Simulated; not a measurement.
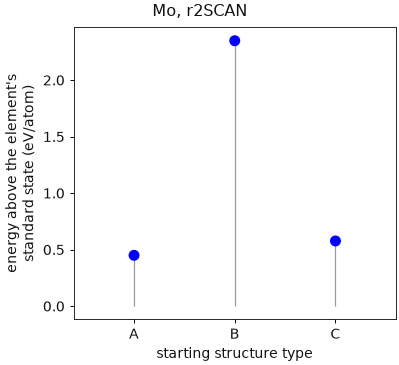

The plot gives the computed energy above the element's standard state of each starting structure type for Mo. The labels are replaced by letters. In alphabetical order the cases are: black phosphorus type; diamond type; omega type.

Computed with an electronic-structure code: a formula put on the sites of a structure type, uncorrected energy per atom over the elements' standard states (H N O F Cl as gases), plane-wave PAW DFT, cell and atoms relaxed at 0 K and 0 GPa, spin start parallel or as listed, metals to 4 meV/atom. Level: r2SCAN, no spin polarisation.

wave cutoff 500 eV.

The names give the starting types; a cell can relax into another structure.

> Which letter stands for which starting structure type?

A: omega type (0.450 eV/atom); B: diamond type (2.349 eV/atom); C: black phosphorus type (0.577 eV/atom).

Time and hardware: 3 timed runs behind this (r2SCAN cell relaxation; inputs of 2 to 3 atoms) took 30 to 93 s of wall time each, on 1 to 4 threads (processor not recorded). The program was a development build.
